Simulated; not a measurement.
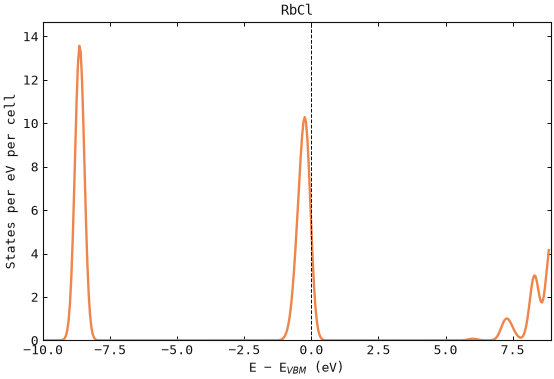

Density of states. Energies are counted from the top of the valence band. The curve is built from the levels of the k mesh with Gaussians 0.4 eV wide, which also blur the band edges.

The input:

```
crystal:
  lattice:
    - [0.0, 3.3861440701, 3.3861440701]
    - [3.3861440701, 0.0, 3.3861440701]
    - [3.3861440701, 3.3861440701, 0.0]
  atoms:
    - { symbol: Rb, position: [0.0, 0.0, 0.0] }
    - { symbol: Cl, position: [0.5, 0.5, 0.5] }
kpoints:
  mp_grid: { grid: [4, 4, 4] }
  band_path:
    path:
      - [0.0, 0.0, 0.0]
      - [0.5, 0.0, 0.5]
      - [0.625, 0.25, 0.625]
      - [0.375, 0.375, 0.75]
      - [0.5, 0.5, 0.5]
      - [0.5, 0.25, 0.75]
    npoints: 1
hamiltonian:
  xc: hse06
scf:
  occupations: { method: fixed }
  n_extra_bands: 4
output:
  forces: true
  stress: true
  eigenvalues: true
  write_density: true
  write_potential: true
  elf: true
  volumetric_format: npy
```

Launched with:
```bash
dft run input.yaml --threads 4 --pin off --max-ram 3686MiB --backend cpu --events-out ev --progress --plain --runs-dir out
```

### Is there a gap at the Fermi level, and how wide?

There is a gap; over the k points computed it is 6.01 eV (direct among those points).

### Where is the tallest peak of the filled states in the window?

Within the window shown, the tallest peak of the filled states lies 8.6 eV under the valence-band top, at about 14 states per eV and cell.

### How wide is the upper valence band?

The upper group of valence states starts about 0.8 eV under the valence-band top, with a gap beneath it; it holds about 6 electrons a cell.

The HSE06 single point behind this (2 atoms in its input) took 21 s on 4 threads of Arm Neoverse N1. The host was shared, and the program was a development build.
